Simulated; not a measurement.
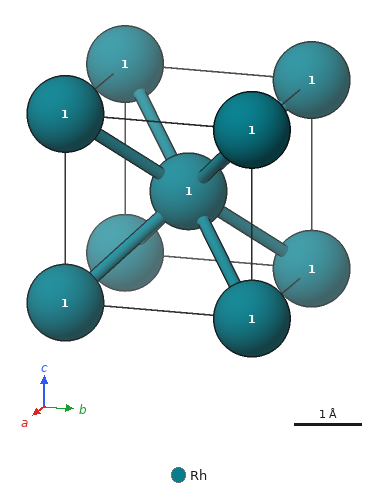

Figure 1. The starting structure (ball-and-stick view of the cell 2 times as large as that of the calculation, set on its symmetry axes, seen slightly off an axis; atoms are numbered from 1 in the order of the input). An atom can appear more than once, as a periodic image. Near neighbours in the periodic cell (some may lie outside the picture): Rh has 8 Rh at 2.56 Å.

# Geometry relaxation, with input and output: Rh

- system: Rh (Im-3m, 1 atom in the cell)
- method: DFT, PBE, PAW with the program's default frozen-core files, scalar-relativistic, no spin polarisation

The structure was built on a prototype by a generator; it need not be a known phase. Its volume is 0.92 times that of the source entry. It belongs to a series of runs on one base structure; here: bcc relaxed under pressure, PAW files. Figures and captions count atoms from 1; the log counts them from 0 in places.

## Output
```
Engine: dft, aarch64-unknown-linux-gnu
Pseudopotentials: kind: paw
Pseudopotential: Rh, paw, valence charge 17, recommended cutoff 420 eV (normal), Rh.paw
Functional definition: PBE
  parameter kappa = 0.804
  parameter beta = 0.06672455060314922
  exchange = pbe_x(kappa = kappa, mu = beta*pi^2/3)
  correlation = pbe_c(beta = beta)
Crystal: 1 atoms, lattice volume = 12.949 Å³
Basis set: ecut = 420 eV, 249 PW (Γ), exchange–correlation on 36×36×36 points (8 copies of the dense FFT grid, shifted against one another)
Bands: 13, of which v1, the nominal top of the filled ones, is band 9 counted from 1 (8 counted from 0)
Symmetry: 48 space group operations
Space group: Im-3m (ITA 229), of the structure as read, at distance tolerance 2.3e-5 Å
k-points: 195 of 5832
Non-local potential: Rh, projectors of the file, l = 0: 3, l = 1: 2, l = 2: 2, l = 3: 1
PAW form: soft (Blöchl's): semilocal exchange-correlation on the pseudo side does not see the compensation charge
PAW one-centre angular grid: Rh, 590 points (default); XC on 64 Gauss nodes
Initial density: superposition of atomic densities (neutral atoms: chi_scale 0, normalization atom), corrected by the library's trained network
Initial wavefunctions: pseudopotential atomic-orbital guess
Functional: x = pbe(κ = 0.804, μ = 0.2195149727645171), c = pbe(β = 0.06672455060314922)
SCF iter   1: F=—  HF=-6402.395792 eV  |F-HF|=—  |Δ(HF+E_count)|=         —  Δρ=4.85e-3  dr2=7.29e-4  ethr=1.77e-3  ⟨swp⟩=5.2  Hψ=14105  notcnv=0
preconditioner: auto → none  [metal: Δε(μ)=0.011 eV  Ē_g=14.550 eV  σ=0.050 eV  W_gap=0.06  n_scr=0 (ndim 8)  ℏωp=31.0 eV  f_vac=0.000  D(μ)=2.28/eV (n_scr^D=42)]
SCF iter   2: F=—  HF=-6402.396134 eV  |F-HF|=—  |Δ(HF+E_count)|=   3.42e-4  Δρ=2.21e-3  dr2=1.30e-4  ethr=4.29e-6  ⟨swp⟩=2.1  Hψ=5178  notcnv=0
SCF iter   3: F=—  HF=-6402.396237 eV  |F-HF|=—  |Δ(HF+E_count)|=   1.03e-4  Δρ=1.05e-3  dr2=2.61e-5  ethr=7.62e-7  ⟨swp⟩=2.6  Hψ=3892  notcnv=0
SCF iter   4: F=—  HF=-6402.396272 eV  |F-HF|=—  |Δ(HF+E_count)|=   3.50e-5  Δρ=7.31e-5  dr2=2.38e-7  ethr=1.53e-7  ⟨swp⟩=2.2  Hψ=3361  notcnv=0
iter 5 did not close the SCF: its close was put off for the readings that it lacked (scf_convergence_deferred on its scf_iter line)
SCF iter   5: F=-6402.396272 eV  HF=-6402.396272 eV  |F-HF|=2.93e-10  |Δ(HF+E_count)|=   1.31e-7  Δρ=1.25e-5  dr2=4.54e-9  ethr=1.40e-9  ⟨swp⟩=2.1  Hψ=3460  notcnv=0
SCF iter   6: F=-6402.396272 eV  HF=-6402.396272 eV  |F-HF|=1.98e-10  |Δ(HF+E_count)|=   1.16e-9  Δρ=2.02e-6  dr2=3.49e-10  ethr=2.67e-11  ⟨swp⟩=4.3  Hψ=12459  notcnv=0
SCF 1 converged in 6 iterations: F = -6402.396272 eV  dr2 = 3.49e-10
  greatest PAW one-centre occupation: 1.000 electrons in one spin orbital (limit 2), on the Rh atom at site 0 (counted from 0), in its partial waves of l = 0
relax step   1: F+E_penalty+E_count = -6402.39627250 eV  Δ(F+E_penalty+E_count) = +0.000e0 eV  max|allowed force component| = 0.000e0 eV/Å  Δτ_max = 0.0000 Å  P = +34.485 GPa  Ω = 12.949 Å³  (6 SCF iters, dr2 threshold 1.00e-7 eV, accepted)
Crystal: 1 atoms, lattice volume = 13.507 Å³
Initial density: handed on by an earlier stage of this run
Initial wavefunctions: those handed on with the density
iter 1 solved again at ethr=3.77e-6 eV; its pass at ethr=3.10e-3 eV (dr2=6.42e-4 eV) is discarded
SCF iter   1: F=—  HF=-6402.488515 eV  |F-HF|=—  |Δ(HF+E_count)|=         —  Δρ=2.93e-3  dr2=8.85e-4  ethr=3.77e-6  ⟨swp⟩=1.2  Hψ=17662  notcnv=0
preconditioner: auto → none  [metal: Δε(μ)=0.008 eV  Ē_g=14.094 eV  σ=0.050 eV  W_gap=0.04  n_scr=0 (ndim 8)  ℏωp=30.3 eV  f_vac=0.000  D(μ)=2.44/eV (n_scr^D=42)]
SCF iter   2: F=—  HF=-6402.488385 eV  |F-HF|=—  |Δ(HF+E_count)|=   1.30e-4  Δρ=1.53e-3  dr2=1.10e-4  ethr=3.77e-6  ⟨swp⟩=2.2  Hψ=3620  notcnv=0
SCF iter   3: F=—  HF=-6402.488380 eV  |F-HF|=—  |Δ(HF+E_count)|=   5.00e-6  Δρ=6.37e-4  dr2=1.90e-5  ethr=6.47e-7  ⟨swp⟩=2.7  Hψ=4137  notcnv=0
SCF iter   4: F=—  HF=-6402.488386 eV  |F-HF|=—  |Δ(HF+E_count)|=   5.72e-6  Δρ=1.87e-4  dr2=1.53e-6  ethr=1.11e-7  ⟨swp⟩=1.0  Hψ=2535  notcnv=0
SCF iter   5: F=-6402.488387 eV  HF=-6402.488387 eV  |F-HF|=1.31e-8  |Δ(HF+E_count)|=   6.66e-7  Δρ=2.58e-5  dr2=2.69e-8  ethr=5.88e-10  ⟨swp⟩=6.0  Hψ=13538  notcnv=0
SCF 2 converged in 5 iterations: F = -6402.488387 eV  dr2 = 2.69e-8
relax step   2: F+E_penalty+E_count = -6402.48838678 eV  Δ(F+E_penalty+E_count) = -9.211e-2 eV  max|allowed force component| = 0.000e0 eV/Å  Δτ_max = 0.0000 Å  P = +19.264 GPa  Ω = 13.507 Å³  energy of the carried Pulay correction = -4.855e-4 eV  (5 SCF iters, dr2 threshold 1.00e-7 eV, accepted)
Crystal: 1 atoms, lattice volume = 13.255 Å³
iter 1 solved again at ethr=1.24e-6 eV; its pass at ethr=3.10e-3 eV (dr2=2.12e-4 eV) is discarded
SCF iter   1: F=—  HF=-6402.453230 eV  |F-HF|=—  |Δ(HF+E_count)|=         —  Δρ=1.33e-3  dr2=1.83e-4  ethr=1.24e-6  ⟨swp⟩=1.3  Hψ=17299  notcnv=0
preconditioner: auto → none  [metal: Δε(μ)=0.009 eV  Ē_g=14.295 eV  σ=0.050 eV  W_gap=0.05  n_scr=0 (ndim 8)  ℏωp=30.6 eV  f_vac=0.000  D(μ)=2.37/eV (n_scr^D=42)]
SCF iter   2: F=—  HF=-6402.453199 eV  |F-HF|=—  |Δ(HF+E_count)|=   3.04e-5  Δρ=6.73e-4  dr2=2.08e-5  ethr=1.08e-6  ⟨swp⟩=2.1  Hψ=3431  notcnv=0
SCF iter   3: F=—  HF=-6402.453196 eV  |F-HF|=—  |Δ(HF+E_count)|=   2.72e-6  Δρ=2.84e-4  dr2=3.56e-6  ethr=1.22e-7  ⟨swp⟩=2.7  Hψ=4115  notcnv=0
SCF iter   4: F=—  HF=-6402.453198 eV  |F-HF|=—  |Δ(HF+E_count)|=   1.07e-6  Δρ=6.49e-5  dr2=1.68e-7  ethr=2.10e-8  ⟨swp⟩=1.0  Hψ=2535  notcnv=0
SCF iter   5: F=-6402.453198 eV  HF=-6402.453198 eV  |F-HF|=1.04e-9  |Δ(HF+E_count)|=   8.59e-8  Δρ=6.76e-6  dr2=1.56e-9  ethr=5.88e-10  ⟨swp⟩=7.0  Hψ=12421  notcnv=0
SCF 3 converged in 5 iterations: F = -6402.453198 eV  dr2 = 1.56e-9
relax step   3: F+E_penalty+E_count = -6402.45319762 eV  Δ(F+E_penalty+E_count) = +3.519e-2 eV  max|allowed force component| = 0.000e0 eV/Å  Δτ_max = 0.0000 Å  P = +25.721 GPa  Ω = 13.255 Å³  energy of the carried Pulay correction = -2.681e-4 eV  (5 SCF iters, dr2 threshold 1.00e-7 eV, accepted)
Crystal: 1 atoms, lattice volume = 13.244 Å³
iter 1 solved again at ethr=1.82e-9 eV; its pass at ethr=3.10e-3 eV (dr2=3.09e-7 eV) is discarded
SCF iter   1: F=—  HF=-6402.451513 eV  |F-HF|=—  |Δ(HF+E_count)|=         —  Δρ=6.02e-5  dr2=3.35e-7  ethr=1.82e-9  ⟨swp⟩=2.0  Hψ=16678  notcnv=0
preconditioner: auto → none  [metal: Δε(μ)=0.009 eV  Ē_g=14.307 eV  σ=0.050 eV  W_gap=0.04  n_scr=0 (ndim 8)  ℏωp=30.6 eV  f_vac=0.000  D(μ)=2.37/eV (n_scr^D=42)]
SCF iter   2: F=-6402.451513 eV  HF=-6402.451513 eV  |F-HF|=4.82e-9  |Δ(HF+E_count)|=   4.59e-7  Δρ=3.14e-5  dr2=4.25e-8  ethr=5.88e-10  ⟨swp⟩=5.4  Hψ=13749  notcnv=0
SCF 4 converged in 2 iterations: F = -6402.451513 eV  dr2 = 4.25e-8
relax step   4: F+E_penalty+E_count = -6402.45151266 eV  Δ(F+E_penalty+E_count) = +1.685e-3 eV  max|allowed force component| = 0.000e0 eV/Å  Δτ_max = 0.0000 Å  P = +26.004 GPa  Ω = 13.244 Å³  energy of the carried Pulay correction = -2.590e-4 eV  (2 SCF iters, dr2 threshold 1.00e-7 eV, accepted)
Initial wavefunctions: pseudopotential atomic-orbital guess (no wavefunctions were taken with the density)
iter 1 solved again at ethr=2.69e-8 eV; its pass at ethr=3.10e-3 eV (dr2=4.57e-6 eV) is discarded
SCF iter   1: F=—  HF=-6402.451656 eV  |F-HF|=—  |Δ(HF+E_count)|=         —  Δρ=6.48e-4  dr2=1.24e-6  ethr=2.69e-8  ⟨swp⟩=2.9  Hψ=20726  notcnv=0
SCF iter   2: F=—  HF=-6402.451735 eV  |F-HF|=—  |Δ(HF+E_count)|=   7.87e-5  Δρ=3.24e-4  dr2=3.09e-7  ethr=7.30e-9  ⟨swp⟩=1.0  Hψ=2535  notcnv=0
SCF iter   3: F=—  HF=-6402.451761 eV  |F-HF|=—  |Δ(HF+E_count)|=   2.62e-5  Δρ=1.75e-6  dr2=1.54e-10  ethr=1.82e-9  ⟨swp⟩=1.0  Hψ=2535  notcnv=0
SCF iter   4: F=—  HF=-6402.451761 eV  |F-HF|=—  |Δ(HF+E_count)|=  4.18e-11  Δρ=9.28e-7  dr2=9.04e-11  ethr=1.00e-12  ⟨swp⟩=6.0  Hψ=11003  notcnv=0
SCF iter   5: F=-6402.451761 eV  HF=-6402.451761 eV  |F-HF|=9.09e-13  |Δ(HF+E_count)|=  3.00e-11  Δρ=1.94e-7  dr2=9.51e-13  ethr=1.00e-12  ⟨swp⟩=3.6  Hψ=10756  notcnv=0
SCF 5 converged in 5 iterations: F = -6402.451761 eV  dr2 = 9.51e-13
relax step   5: F+E_penalty+E_count = -6402.45176080 eV  Δ(F+E_penalty+E_count) = -2.481e-4 eV  max|allowed force component| = 0.000e0 eV/Å  Δτ_max = 0.0000 Å  P = +25.987 GPa  Ω = 13.244 Å³  stress off target by 1.30e-2 GPa  SCF on the basis re-selected at this cell (its energy is not comparable with the rows above)  (5 SCF iters)
```

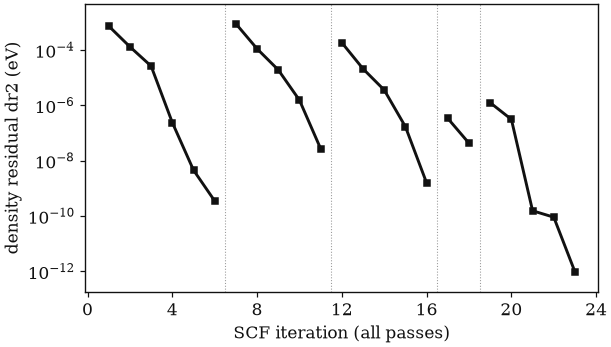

Figure 2. Convergence of the self-consistent field: density residual dr2 against the SCF iteration. The dotted lines part the SCF passes of the relaxation: geometry steps, rejected trials and re-solves on a re-selected basis. The 5 passes take 2 to 6 iterations each, 23 in all.

```
basis re-selected at this cell: Δ(F+E_penalty+E_count) = -2.481e-4 eV, ΔP = -0.017 GPa vs the last step (what re-selecting the basis moved, of the pressure what is left beyond the Pulay correction that the steps carried, after the strain that the cell walked since its last selection, with what the two solves' SCF thresholds leave and, on support functions, any second-order correction that the steps lacked; it is no measure of the basis error at this ecutwfc). This SCF's stress stands 1.30e-2 GPa from its target on what of the cell is left free (relax.cell.stress_tol is 3.00e-2 GPa) and its largest allowed force component is 0.00e0 eV/Å (relax.f_tol is 5.00e-3 eV/Å): within both
SCF converged after 5 iterations
Free energy (F): -6402.451761 eV
Harris-Foulkes:  -6402.451761 eV  (|F-HF|=9.09e-13)
Internal energy: -6402.432547 eV  (E = F + TS)
E sigma→0 (E₀):  -6402.442154 eV
Entropy (-TS):   -0.019213 eV (-19.213 meV/atom)
Fermi energy:    23.308919 eV
--- Per-component energies (eV) ---
  E_band       = -66.578147
  E_kinetic    = 576.075578
  E_local      = -1521.062433  (includes V_loc(G=0)·N_el)
  E_nonlocal   = 355.990338
  E_hartree    = 536.979689
  E_xc         = -222.561228
  E_vxc        = -279.475339  (∫ρ·V_xc dr)
  E_paw        = -3587.590928  (= ΣΔE_a)
  E_vpaw       = -272.066573  (= ΣTr[D̂ρ^β])
  E_aug_tail   = 0.000874  (compensation charges beyond the density's cutoff)
  E_ewald      = -2540.264437
  E_smearing   = -0.019213  (= −TS)
  E_closure    = -0.000000  (closes the sum)
  Σ components = -6402.451761   (vs F -6402.451761, Δ=0.00e0)
--- Forces (eV/Å), atoms counted from 1 ---
  atom   1  Rh     0.00000000    -0.00000000     0.00000000
  max |Σ_I F_I| component: 7.40e-32 eV/Å
--- Stress (GPa, compression-positive) ---
       25.987013      -0.000000       0.000000
        0.000000      25.987013      -0.000000
        0.000000      -0.000000      25.987013
  P = ⅓ Tr σ = 25.9870 GPa (259.870 kbar)
--- Band table (eV; the first three rows and the last of 195) ---
  k-point 0: bands = ["-55.3368", "-22.7575", "-22.7575", "-22.7575", "15.2613", "20.1550", "20.1550", "20.1550", "22.8008", "22.8008", "41.5934", "41.5934", "41.5934"]
  k-point 1: bands = ["-55.3325", "-22.7842", "-22.7662", "-22.7575", "15.3983", "20.0972", "20.1541", "20.2674", "22.7260", "22.8047", "41.6573", "41.6942", "41.7916"]
  k-point 2: bands = ["-55.3200", "-22.8608", "-22.7913", "-22.7576", "15.7907", "19.9343", "20.1450", "20.5990", "22.5498", "22.8185", "41.7700", "41.8636", "42.3707"]
  k-point 194: bands = ["-55.0849", "-23.3656", "-23.3656", "-23.3656", "16.9617", "16.9617", "24.5110", "24.5110", "24.5110", "33.0719", "33.0719", "33.0719", "43.2355"]
--- Relaxed structure (4 steps of the walk, 4 accepted, 1 SCFs on fresh bases) ---
  F+E_penalty+E_count = -6402.45176080 eV   max|allowed force component| = 0.000e0 eV/Å   (the final SCF, on the basis selected at the relaxed cell)
  cell:  # Å, volume = 13.2441 Å³
    - [-1.490461075419046, 1.490461075419046, 1.490461075419046]
    - [1.490461075419046, -1.490461075419046, 1.490461075419046]
    - [1.490461075419046, 1.490461075419046, -1.490461075419046]
  atoms:
    - { symbol: Rh, position: [0.0, 0.0, 0.0] }
```

## File rho_z.tsv
```
# z_ang	rho[e/angstrom^3]
# format = dft-planar-average/11
# lattice	-1.490461075	1.490461075	1.490461075
# lattice	1.490461075	-1.490461075	1.490461075
# lattice	1.490461075	1.490461075	-1.490461075
# sites	1
# site	45	0.000000000	0.000000000	0.000000000
0.000000	2.516879e0
0.143420	2.418919e0
0.286839	2.145603e0
0.430259	1.755141e0
0.573679	1.329982e0
0.717098	9.473145e-1
0.860518	6.558774e-1
1.003938	4.735427e-1
1.147357	3.862614e-1
1.290777	3.624928e-1
1.434197	3.862614e-1
1.577617	4.735427e-1
1.721036	6.558774e-1
1.864456	9.473145e-1
2.007876	1.329982e0
2.151295	1.755141e0
2.294715	2.145603e0
2.438135	2.418919e0
```

## File v_z.tsv
```
# z_ang	v_es[eV]	v_tot[eV]
# format = dft-planar-average/11
# xc	pbe
# density_cutoff_ev	1680
# datasets	Rh=:simpson_from_first_knot:soft
# lattice	-1.490461075	1.490461075	1.490461075
# lattice	1.490461075	-1.490461075	1.490461075
# lattice	1.490461075	1.490461075	-1.490461075
# sites	1
# site	45	0.000000000	0.000000000	0.000000000
0.000000	-2.733192e0	-1.953466e1
0.143420	-2.026707e0	-1.866747e1
0.286839	3.051918e-2	-1.614458e1
0.430259	3.254270e0	-1.219615e1
0.573679	7.321129e0	-7.225535e0
0.717098	1.174522e1	-1.824143e0
0.860518	1.589916e1	3.263465e0
1.003938	1.915401e1	7.295339e0
1.147357	2.109049e1	9.762955e0
1.290777	2.169177e1	1.055874e1
1.434197	2.109049e1	9.762955e0
1.577617	1.915401e1	7.295339e0
1.721036	1.589916e1	3.263465e0
1.864456	1.174522e1	-1.824143e0
2.007876	7.321129e0	-7.225535e0
2.151295	3.254270e0	-1.219615e1
2.294715	3.051918e-2	-1.614458e1
2.438135	-2.026707e0	-1.866747e1
```

## Trajectory as extended XYZ (Å, eV, eV/Å), 5 frames, from step=1 to step=5
```
1
Lattice="-1.4793 1.4793 1.4793 1.4793 -1.4793 1.4793 1.4793 1.4793 -1.4793" Properties=species:S:1:pos:R:3:forces:R:3 step=1 energy=-6402.39627 pressure_GPa=34.49
Rh    0.0000    0.0000    0.0000    0.0000   0.0000   0.0000
1
Lattice="-1.5003 1.5003 1.5003 1.5003 -1.5003 1.5003 1.5003 1.5003 -1.5003" Properties=species:S:1:pos:R:3:forces:R:3 step=2 energy=-6402.48839 pressure_GPa=19.26
Rh    0.0000    0.0000    0.0000    0.0000   0.0000   0.0000
1
Lattice="-1.4909 1.4909 1.4909 1.4909 -1.4909 1.4909 1.4909 1.4909 -1.4909" Properties=species:S:1:pos:R:3:forces:R:3 step=3 energy=-6402.45320 pressure_GPa=25.72
Rh    0.0000    0.0000    0.0000    0.0000   0.0000   0.0000
1
Lattice="-1.4905 1.4905 1.4905 1.4905 -1.4905 1.4905 1.4905 1.4905 -1.4905" Properties=species:S:1:pos:R:3:forces:R:3 step=4 energy=-6402.45151 pressure_GPa=26.00
Rh    0.0000    0.0000    0.0000    0.0000   0.0000   0.0000
1
Lattice="-1.4905 1.4905 1.4905 1.4905 -1.4905 1.4905 1.4905 1.4905 -1.4905" Properties=species:S:1:pos:R:3:forces:R:3 step=5 energy=-6402.45176 pressure_GPa=25.99
Rh    0.0000    0.0000    0.0000    0.0000   0.0000   0.0000
```

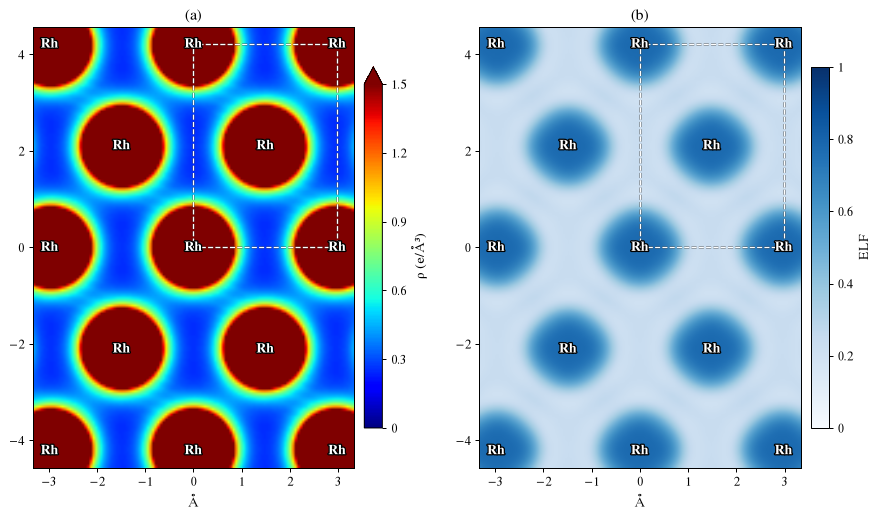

Figure 3. (a) valence electron density; (b) electron localisation function on the (011̄) plane of the conventional cell. Rh–Rh (2.58 Å): ρ is about 0.43 e/Å³ halfway; the ELF is about 0.25 at the midpoint (no localised pair between them). Away from the nuclei the density in this plane falls to 0.25 e/Å³ at its lowest. The strong features right at Rh lie inside the PAW spheres (semicore, d or f shells) and say nothing about bonding. The fields are those of the smooth PAW valence density.

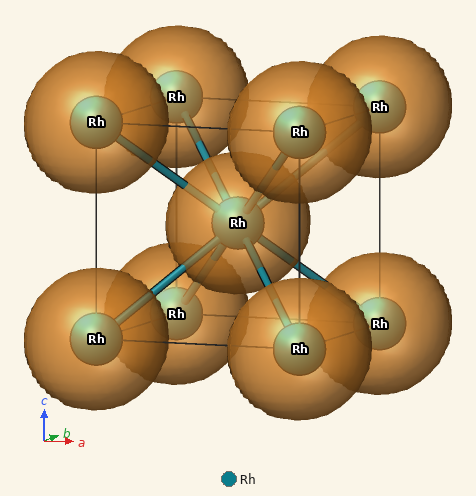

Figure 4. Isosurface of the valence electron density at 0.8 e/Å³ (orange), seen slightly off an axis. Sticks mark near contacts. The outline is the cell set on symmetry axes. At this value the density breaks into separate islands; it holds about 80 % of the electrons treated as valence (semicore included). It is pinched off along the Rh–Rh (2.58 Å) contacts. On the grid the lowest density along these lines, outside the cores, is 0.44 e/Å³ (Rh–Rh, 2.58 Å).

This output came from the following input.

## Input file
```yaml
crystal:
  lattice:
    - [-1.4793172675, 1.4793172675, 1.4793172675]
    - [1.4793172675, -1.4793172675, 1.4793172675]
    - [1.4793172675, 1.4793172675, -1.4793172675]
  atoms:
    - { symbol: Rh, position: [0.0, 0.0, 0.0] }
kpoints:
  mp_grid: { grid: [18, 18, 18] }
scf:
  occupations: { method: fermi_dirac, width: 0.05 }
hamiltonian:
  xc: pbe
  pseudopotentials: { kind: paw }
output:
  forces: true
  stress: true
  eigenvalues: true
  write_density: true
  write_potential: true
  elf: true
  volumetric_format: npy
relax:
  f_tol: 0.005
  max_steps: 40
  cell: { p_target: 26.0, stress_tol: 0.03 }
```

Launch command:
```bash
dft run input.yaml --threads 1 --pin off --max-ram 3584MiB --backend cpu --events-out ev --progress --plain --runs-dir out
```

## Summary

| quantity | value |
| --- | --- |
| outcome | converged |
| space group (tolerance 0.01 Å) | Im-3m (229) |
| electrons treated | 17 |
| free energy | −6402.4518 eV |
| Fermi energy | 23.309 eV |
| pressure | 25.99 GPa |
| final volume | 13.24 Å³ |
| largest force (length of the vector) at the end | under 0.001 eV/Å |
| final cell | a = 2.582 Å, b = 2.582 Å, c = 2.582 Å, α = 109.47°, β = 109.47°, γ = 109.47° |
| hardware | 1 thread of Arm Neoverse V1, 24 GiB of memory available, shared host |
| wall time | 11 s |
| peak memory | 0.3 GiB |

The cell was relaxed to the target pressure of the input; what is minimised is then the enthalpy E + pV.
